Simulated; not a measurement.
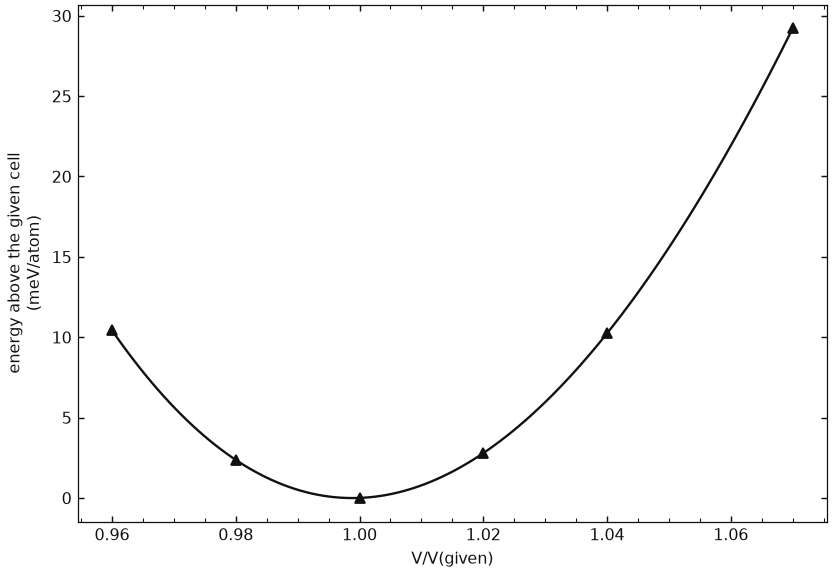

The figure shows the energy above the given cell against V/V(given) for LaAs, space group Fm-3m (No. 225) (cell built by us, not taken from a database).

Cell as given: a = 4.387 Å, b = 4.387 Å, c = 4.387 Å, α = 60.00°, β = 60.00°, γ = 60.00°; 2 atoms.

How it was computed, with an electronic-structure code: plane-wave density functional theory, PAW datasets, Gaussian smearing 0.05 eV: equation of state, the given cell scaled in volume with shape and atoms relaxed at each volume; third-order Birch-Murnaghan fit. Level: r2SCAN, no spin polarisation.

```
     setting     value
     PAW set    soft_2
 wave cutoff    500 eV
      k mesh  10×10×10
symmetry use  detected
```

V(given) is 29.85 Å³/atom.

This calculation gives: equilibrium volume 29.81 Å³/atom and bulk modulus 69.4 GPa.

Now As is replaced by P on all its sites, which gives LaP in the same structure. What happens?

The equilibrium volume falls from 29.81 to 27.98 Å³/atom (−6.1 %) and the bulk modulus rises from 69.4 to 75.9 GPa (+9.4 %).

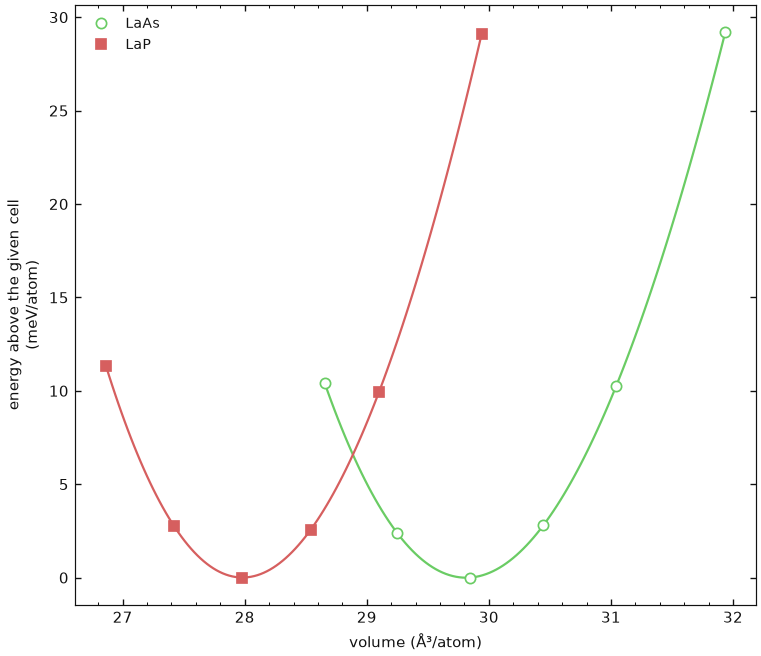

The two results together.

V0 and the bulk modulus come from third-order Birch–Murnaghan fits.

Cost: 12 of the runs behind this (r2SCAN single point; inputs of 2 atoms) took 0.99 to 6.2 s of wall time each (median 1.3 s), on 2 threads of AMD EPYC 9R45 (Zen 5). Launch command: `dft run input.yaml --threads 2 --pin off --max-ram 3072MiB --backend cpu --events-out ev --progress --plain --runs-dir out`. The hosts were shared, and the program was a development build.
